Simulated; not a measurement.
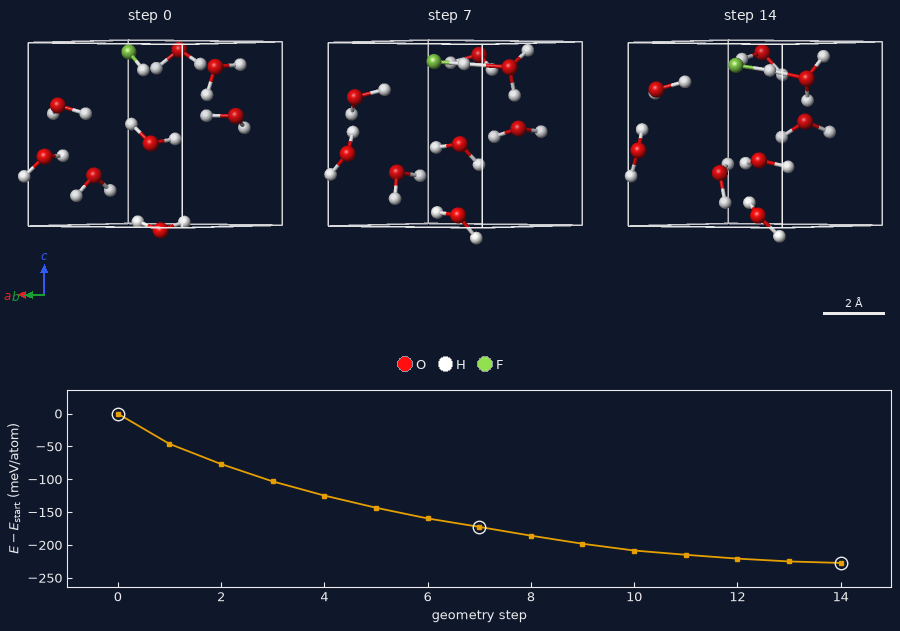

Frames of a relaxation of an amorphous cell of composition H₁₇O₈F, marked on the history of the run. A ball-and-stick model of the cell of the calculation, seen from a free direction.

The cell holds 8 H2O + 1 HF. The run prepares the start of a later molecular dynamics calculation, from a guessed geometry.

Computed with an electronic-structure code, DFT PBEsol, scalar-relativistic, plane waves, PAW.

Input
```yaml
accuracy: low
crystal:
  lattice:
    - [6.029485, 0.0, 0.0]
    - [0.0, 6.029485, 0.0]
    - [0.0, 0.0, 6.029485]
  atoms:
    - { symbol: O, position: [0.6057769, 0.0950058, 0.9521168] }
    - { symbol: H, position: [0.7085438, 0.1669968, 0.8518129] }
    - { symbol: H, position: [0.4647534, 0.1030103, 0.8756127] }
    - { symbol: O, position: [0.9024056, 0.4921601, 0.2698839] }
    - { symbol: H, position: [0.947758, 0.6002278, 0.1600243] }
    - { symbol: H, position: [0.8861513, 0.3560592, 0.1861166] }
    - { symbol: O, position: [0.2087312, 0.3468462, 0.8664483] }
    - { symbol: H, position: [0.1416836, 0.2012496, 0.8769765] }
    - { symbol: H, position: [0.2567488, 0.3565478, 0.7134621] }
    - { symbol: O, position: [0.2225466, 0.8733179, -0.018005] }
    - { symbol: H, position: [0.3762966, 0.8640449, 0.0275968] }
    - { symbol: H, position: [0.1603508, 0.7319105, 0.0260434] }
    - { symbol: O, position: [0.4690345, 0.5934536, 0.4496695] }
    - { symbol: H, position: [0.5906819, 0.5992704, 0.5544201] }
    - { symbol: H, position: [0.4046267, 0.4481447, 0.4729404] }
    - { symbol: O, position: [0.8708204, 1.0363952, 0.3804896] }
    - { symbol: H, position: [0.9864642, 1.0627256, 0.2721483] }
    - { symbol: H, position: [0.856143, 0.8764587, 0.3835732] }
    - { symbol: O, position: [0.2777212, 0.0353606, 0.5936765] }
    - { symbol: H, position: [0.4170406, 0.1153201, 0.5947748] }
    - { symbol: H, position: [0.3145756, -0.1060087, 0.5268853] }
    - { symbol: O, position: [0.9897881, 0.720303, 0.6537296] }
    - { symbol: H, position: [0.8467232, 0.6620444, 0.6096504] }
    - { symbol: H, position: [1.0939107, 0.6074228, 0.6066006] }
    - { symbol: F, position: [0.6718605, 0.4993008, 0.9453407] }
    - { symbol: H, position: [0.5556597, 0.5331571, 0.8486906] }
basis:
  ecutwfc: 420.0
kpoints:
  mp_grid: { grid: [1, 1, 1] }
hamiltonian:
  xc: pbesol
scf:
  occupations: { method: fermi_dirac, width: 0.02 }
  lower_state_search: "off"
relax:
  f_tol: 0.3
  max_steps: 15
  adjacent_minimum: "off"
```

Run as
```bash
dft run input.yaml --threads 1 --pin off --max-ram 3072MiB --backend cpu --events-out ev --progress --plain --runs-dir out
```

> What happens along the run?

The relaxation stopped without meeting its thresholds, so the last structure isn't shown to be converged. It used up its limit of 15 steps. The atom that moves furthest is H5 (1.63 Å roughly along [−2 −1 0]). Largest moves by element: H 1.63 Å, O 1.24 Å, F 0.60 Å. The cell doesn't change. Some distances before and after: O7–H26 2.377 → 1.237 Å, F25–H26 0.934 → 1.131 Å, O13–H14 0.969 → 1.023 Å, O10–H12 0.969 → 1.008 Å. New near contacts form: O7–H26 (2.38 → 1.24 Å). Among the angles between lasting bonds that change: H5–O4–H6 104.0° → 108.6°, H8–O7–H9 104.0° → 100.8°, H14–O13–H15 104.0° → 106.8°. After 14 geometry steps the energy has fallen by 227 meV per atom. The largest force component goes from 1 to 0.44 eV/Å. Cost: 20 s on 1 thread of Intel(R) Xeon(R) Platinum 8488C (Sapphire Rapids), with other jobs on the host, peak memory 0.4 GiB. From step 0 to 7: H20 moves most (0.97 Å), energy −172 meV per atom. From step 7 to 14: H5 moves most (1.00 Å), energy −54.9 meV per atom.

| step | E − E(0), meV/atom | largest force component, eV/Å |
| --- | --- | --- |
| 0 | 0.00 | 1.0142 |
| 1 | -46.00 | 2.5212 |
| 2 | -76.69 | 2.9433 |
| 3 | -103.11 | 2.2412 |
| 4 | -124.62 | 1.6388 |
| 5 | -143.17 | 1.0843 |
| 6 | -159.43 | 1.0538 |
| 7 | -172.30 | 1.1595 |
| 8 | -185.66 | 0.9744 |
| 9 | -197.96 | 0.7879 |
| 10 | -208.28 | 0.7156 |
| 11 | -214.76 | 0.5572 |
| 12 | -220.62 | 0.6330 |
| 13 | -224.89 | 0.4111 |
| 14 | -227.18 | 0.4356 |

Limits of the set-up: the program's low-accuracy preset was used; the periodic images lie only 6.0 Å apart, so the values are limited by the cell's size.
